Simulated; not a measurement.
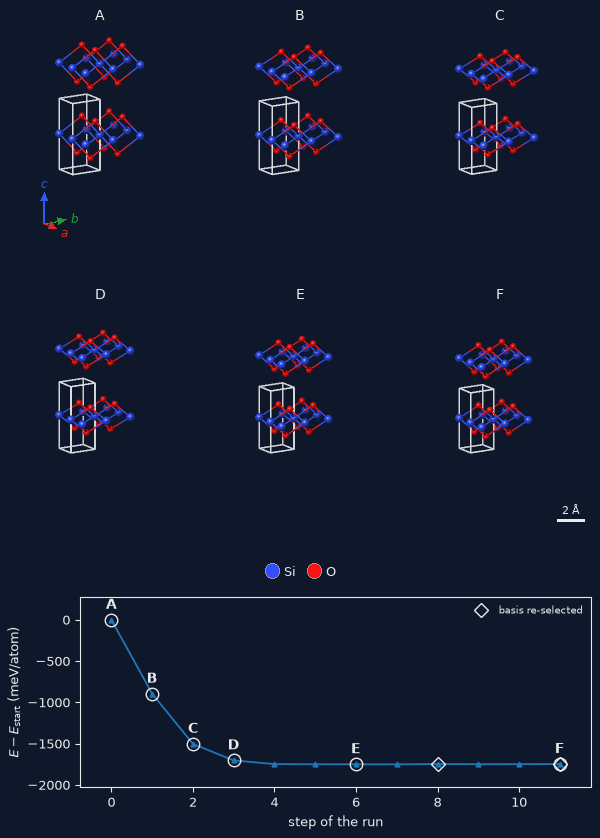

Frames of a relaxation of solid SiO₂ (a generated structure, set up in P-3m1) (coarse preliminary run), marked on the history of the run. A ball-and-stick model of the cell of the calculation, repeated 2 × 2 × 2 with one cell outlined, seen slightly off an axis.

All numbers below come from an electronic-structure code, DFT PBE+D3(BJ), scalar-relativistic, plane waves, PAW. Set-up: plane-wave cutoff 420 eV; k-point mesh 6 × 6 × 4; occupations gaussian; smearing width 0.1 eV; no spin polarisation; cell and atoms relaxed; force threshold 0.04 eV/Å; at most 70 steps.

**Describe the path.**

The largest moves relative to the cell, 0.18 Å, are those of O atoms. Si stays in place. The drawn cell changes as follows: a = b 3.158 → 2.687 Å (−14.9 %), c 5.463 → 4.617 Å (−15.5 %); the volume changes by −38.8 %. Near-neighbour distances that change, for instance: Si–Si 3.158 → 2.687 Å, O–Si 2.240 → 1.801 Å. Among the angles between lasting bonds that change: O–Si–O 90.3° → 83.6°, Si–O–Si 89.7° → 96.4°, O–Si–O 89.7° → 96.4°. The space group stays P-3m1 (No. 164). The energy falls by 1746 meV per atom in 9 accepted moves (11 points after the start). Largest force component: 4.7 eV/Å at the start, 0.0034 eV/Å at the end. The pressure goes from −36.11 to −0.11 GPa. At 2 points the geometry stayed and the basis and grid were re-selected for the new cell (energy shift of 3.8 meV per atom at most each time). Cost: 8.9 s on 1 thread of Intel(R) Xeon(R) Platinum 8488C (Sapphire Rapids) (shared host), peak memory 0.35 GiB. Energy changes below include the shifts from bases selected anew. From step 0 to 1: O atoms move most (0.19 Å), volume −8.9 %, energy −895 meV per atom. From step 1 to 2: O atoms move most (0.13 Å), volume −11.8 %, energy −607 meV per atom. From step 2 to 3: O atoms move most (0.04 Å), volume −10.8 %, energy −200 meV per atom. From step 3 to 6: O atoms move most (0.11 Å), volume −11.8 %, energy −46.8 meV per atom. From step 6 to 11: O atoms move most (0.03 Å), volume −3.2 %, energy +2.7 meV per atom.

```
step  E − E(0), meV/atom  largest force component, eV/Å  pressure, GPa  volume, Å³/atom                      note
   0                0.00                         4.7125         -36.11           15.727                          
   1             -894.88                         3.3936         -38.39           14.327                          
   2            -1501.81                         1.0488         -25.75           12.631                          
   3            -1702.06                         0.8713          -4.76           11.265                          
   4            -1746.46                         0.3283           2.94           10.023                          
   5            -1748.37                         0.0417          -0.57           10.011                          
   6            -1748.91                         0.0208          -0.12            9.935                          
   7            -1749.50                         0.0046           0.12            9.836                          
   8            -1745.68                         0.0011          -0.69            9.836  same geometry, new basis
   9            -1747.53                         0.0247           0.53            9.504                          
  10            -1747.27                         0.0017           0.06            9.620                          
  11            -1746.22                         0.0034          -0.11            9.620  same geometry, new basis
```
